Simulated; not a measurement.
System: SnSe.

How it was computed, with an electronic-structure code: relaxed lattice of one prototype by several density functionals, zero stress, symmetry kept, spin-unpolarised plane waves.

- prototype: rocksalt
- atoms in cell: 2
- periodic directions: 3

Describe the result: the volume per atom by functional. The cases: r2SCAN; PBE; PBEsol; LDA; HSE06.

The least value, 25.435 Å³, is that of LDA, and the largest, 27.767 Å³, that of PBE.

```csv
functional,volume per atom (Å³),lattice constant a (Å)
r2SCAN,27.057,6.004
PBE,27.767,6.056
PBEsol,26.107,5.933
LDA,25.435,5.882
HSE06,26.341,5.951
```

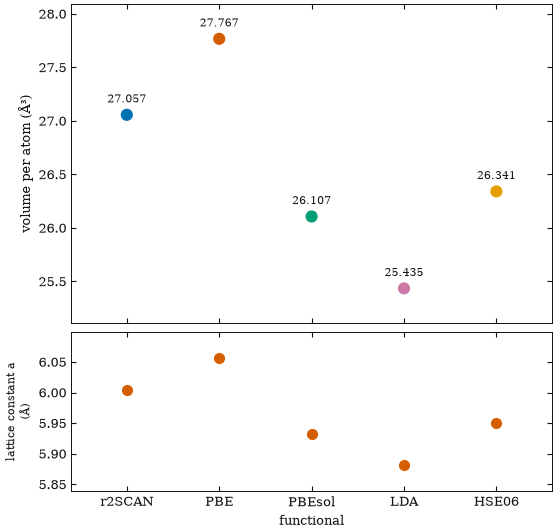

Cost: 5 timed runs behind this (inputs of 2 atoms) took 4.4 to 59 s of wall time each (median 10 s), on 2 threads of Arm Neoverse N1. The hosts were shared, and the program was a development build.
